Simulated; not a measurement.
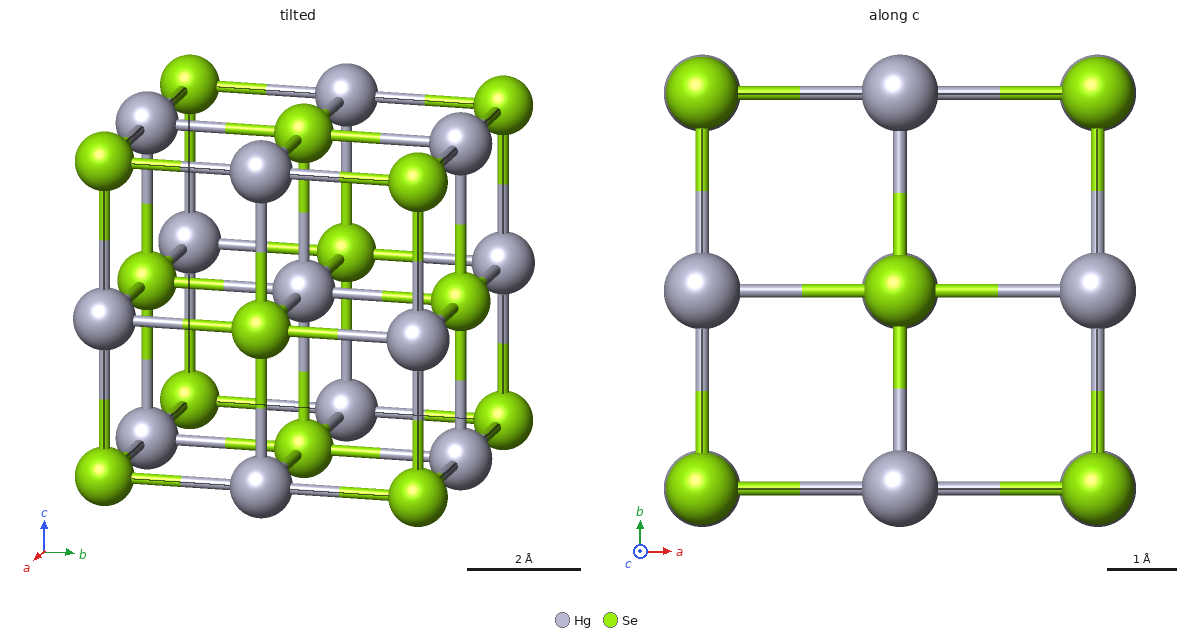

Crystal structure, ball-and-stick style, seen slightly off an axis and along the c axis. The conventional unit cell is outlined; an atom on or near a face, edge or corner is repeated at each equivalent position.

HgSe, rock salt (NaCl type), space group Fm-3m (No. 225), a = 5.796 Å, b = 5.796 Å, c = 5.796 Å, α = 90.00°, β = 90.00°, γ = 90.00°. Its origin is a random cell made by a generator, so it need not be a real form of the compound. Earlier steps of the study, as a rule a relaxation of our own, may have changed the cell and positions, so they can lie some per cent off the listed ones. A calculation with the program used it as input.

This one geometry was computed with an electronic-structure code (DFT, plane waves, PAW) at three levels of theory: LDA, PBE and r2SCAN.

Which level gives the highest pressure at this volume, and what does that say about its equilibrium volume?

Highest: PBE (0.0 GPa), which points to the largest equilibrium volume. Lowest, with the smallest volume: LDA (-6.0 GPa). Levels within 0.5 GPa of each other can't be told apart.

How does the band gap change with the level of theory?

All levels give a metal, though semilocal functionals underestimate gaps and can close a small one.

Collect the results in a table.

| level | cutoff (eV) | k-mesh of the run's cell | gap (eV) | pressure (GPa) |
| --- | --- | --- | --- | --- |
| LDA | 420 | 18×18×18 | metal | -6.0 |
| PBE | 420 | 18×18×18 | metal | 0.0 |
| r2SCAN | 500 | 18×18×18 | metal | -1.8 |

Gaps are taken on the k-mesh, the band path or extra points of each run.

Wall time of the runs with 2 atoms in the input: PBE single point, 24 s; LDA single point, 25 s; r2SCAN single point, 44 s. They ran on one thread of AMD EPYC 9R45 (Zen 5). Launch command: `dft run input.yaml --threads 1 --pin off --max-ram 2560MiB --backend cpu --events-out ev --progress --plain --runs-dir out`. This isn't a like-for-like benchmark. The hosts were shared, so the times are rough. The program was a development build.
